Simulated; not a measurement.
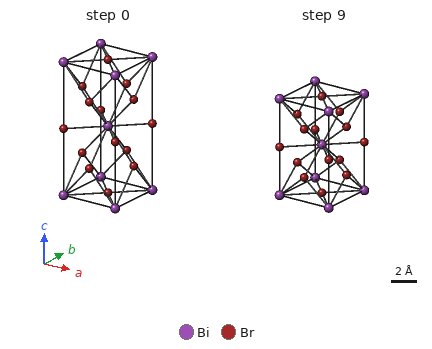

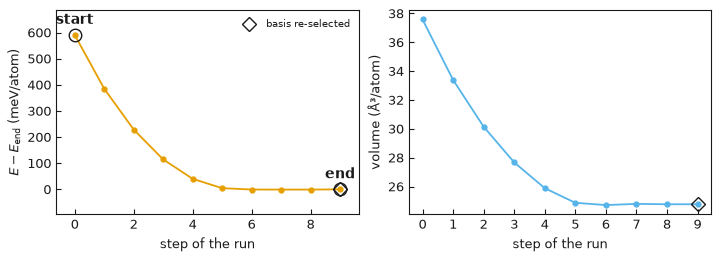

First and last geometry of a relaxation of crystalline BiBr₃ (built on the TiAl3-139 type type), with the history of the run. Style: ball-and-stick. Shown: the conventional cell (2 times the calculation's cell), from a free direction. Lengths and directions refer to the drawn axes.

Method: DFT, PBEsol, plane waves, PAW. (plane-wave cutoff 420 eV; k-point mesh 6 × 6 × 6; occupations fermi dirac; smearing width 0.03 eV; no spin polarisation; cell and atoms relaxed; force threshold 0.01 eV/Å; at most 120 steps)

Q: Read the history and describe the run.

A: It converged. Over 8 accepted moves (9 points after the start) the energy falls by 591 meV per atom. All forces vanish by symmetry, so only the cell relaxes. Pressure: −7.59 GPa at the start and 0.00 GPa at the end. At 1 point the geometry stayed and the basis and grid were re-selected for the new cell (energy shift of 0.9 meV per atom at most each time). No atom moves by more than 0.005 Å relative to the cell. Cell: a = b 5.120 → 4.884 Å (−4.6 %), c 11.469 → 8.307 Å (−27.6 %). Volume −34.1 %. Some distances before and after: Bi–Br 3.844 → 3.206 Å, Br–Br 3.844 → 3.206 Å, Bi–Br 3.621 → 3.454 Å. The space group stays I4/mmm (No. 139).

The PBEsol relaxation behind this (4 atoms in its input) took 27 s (wall time) on 2 threads of Arm Neoverse V2, with a peak memory of 0.47 GiB. The command was `dft run input.yaml --threads 2 --pin off --max-ram 2211MiB --backend cpu --events-out ev --progress --plain --runs-dir out`. The host was shared, and the program was a development build.
